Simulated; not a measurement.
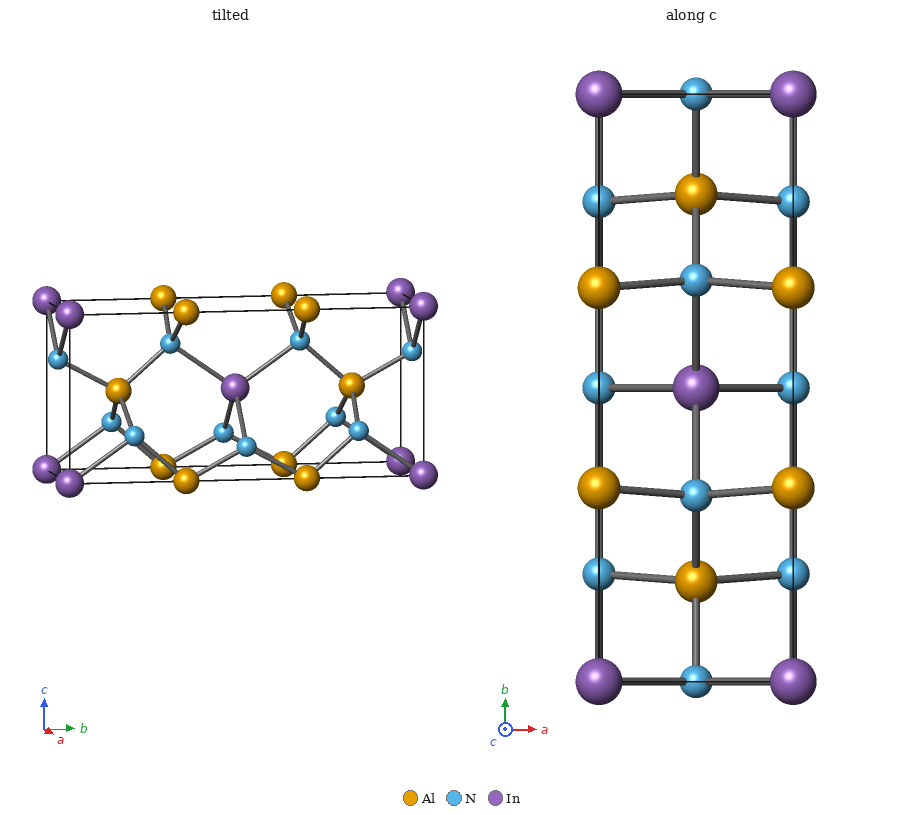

Structure drawing (ball-and-stick), viewed slightly off an axis and along the c axis. The parallelepiped is the conventional unit cell.

Al2InN3, space group Imm2 (No. 44), a = 3.212 Å, b = 9.715 Å, c = 4.579 Å, α = 90.00°, β = 90.00°, γ = 90.00°. The structure comes from a structure type filled with these elements by a generator (whether the compound takes this form wasn't checked). Earlier steps of the study may have refined or changed the cell and positions. A calculation with the program used it as input.

This one geometry was computed with an electronic-structure code (DFT, plane waves, PAW) at five levels of theory: PBE0, HSE06, r2SCAN, PBE and PBE with spin-orbit coupling. It was relaxed beforehand with r2SCAN.

**Which level gives the highest pressure at this volume, and what does that say about its equilibrium volume?**

Highest: PBE (4.4 GPa) and PBE with spin-orbit coupling (4.3 GPa), which points to the largest equilibrium volume. Lowest, with the smallest volume: PBE0 (-1.1 GPa) and HSE06 (-1.0 GPa). Levels within 0.5 GPa of each other can't be told apart.

**How does the band gap change with the level of theory?**

PBE: a gap of 1.77 eV, indirect; PBE with spin-orbit coupling: a gap of 1.77 eV, indirect; r2SCAN: a gap of 2.19 eV, indirect; HSE06: a gap of 2.92 eV, indirect; PBE0: a gap of 3.62 eV, indirect.

**Collect the results in a table.**

| level | cutoff (eV) | k-mesh of the run's cell | gap (eV) | pressure (GPa) |
| --- | --- | --- | --- | --- |
| PBE0 | 420 | 6×6×6 | 3.62 | -1.1 |
| HSE06 | 420 | 6×6×6 | 2.92 | -1.0 |
| r2SCAN | 500 | 10×10×10 | 2.19 | 0.0 |
| PBE | 420 | 10×10×10 | 1.77 | 4.4 |
| PBE with spin-orbit coupling | 420 | 10×10×10 | 1.77 | 4.3 |

Gaps are taken on the k-mesh or band path of each run.

Timing: 5 timed runs behind this (inputs of 6 atoms) took 14 s to 3.6 min of wall time each (median 95 s), on 2 threads of AMD EPYC 7R13 (Zen 3), plus one NVIDIA H100 GPU for 3 of the runs. Of these: PBE band structure, 14 s on 2 threads; r2SCAN single point, 26 s on 2 threads; PBE0 single point, 2.1 min on one NVIDIA H100 GPU, with 2 threads; HSE06 single point, 3.6 min on one NVIDIA H100 GPU, with 2 threads. This isn't a like-for-like benchmark. The hosts were shared, so the times are rough. The program was a development build.
